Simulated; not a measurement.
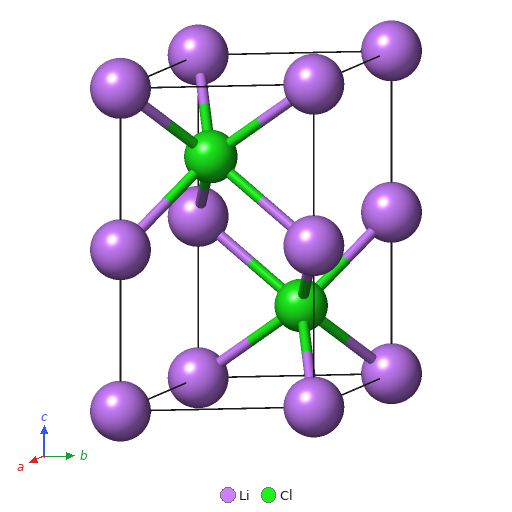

System: LiCl, space group P6_3/mmc (No. 194) (cell built by us, not taken from a database). The picture shows the conventional cell.

Input of the run:
```
crystal:
  lattice:
    - [3.5396969333, 0.0, 0.0]
    - [-1.7698484667, 3.065467466, 0.0]
    - [0.0, 0.0, 5.9754363883]
  atoms:
    - { symbol: Li, position: [0.0, 0.0, 0.0] }
    - { symbol: Li, position: [0.0, 0.0, 0.5] }
    - { symbol: Cl, position: [0.3333333333, 0.6666666667, 0.25] }
    - { symbol: Cl, position: [0.6666666667, 0.3333333333, 0.75] }
kpoints:
  mp_grid: { grid: [9, 9, 4] }
hamiltonian:
  xc: pbesol
scf:
  occupations: { method: fixed }
phonons:
  method: dfpt
  dielectric: true
  qpoints: [[0, 0, 0]]
  rigid_motions: translations
```

Command:
```bash
dft run input.yaml --threads 2 --pin off --max-ram 2211MiB --backend cpu --events-out ev --progress --plain --runs-dir out
```

Calculation: perturbation theory at the zone centre of a relaxed insulator, optical modes (intensities summed over a level), dielectric tensors and Born charges, a negative frequency is imaginary, spin-unpolarised plane waves. Level: PBEsol.

| setting | value |
| --- | --- |
| periodic directions | 3 |
| potentials | PAW |
| wave cutoff | 420 eV |
| k mesh | 9×9×4 |

Describe the result: the infrared spectrum of the zone-centre phonons.

The strongest infrared line is at 221.1 cm⁻¹, followed by 212.8 (52 % of it).

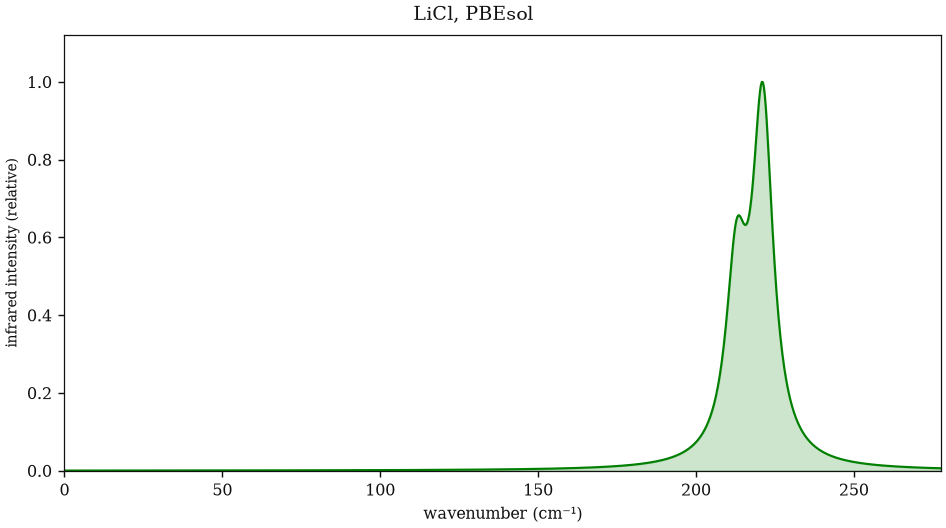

Lines are broadened by Lorentzians of 8 cm⁻¹ full width; the spectrum is scaled to its strongest line. These are zero-field (TO) frequencies; inactive modes don't show.

Timing: the PBEsol phonon run behind this took 98 s of wall time on 2 threads of Intel Xeon at 2.5 GHz (Skylake/Cascade Lake), with a peak memory of 0.69 GiB. The host was shared with other jobs. The program was a development build.
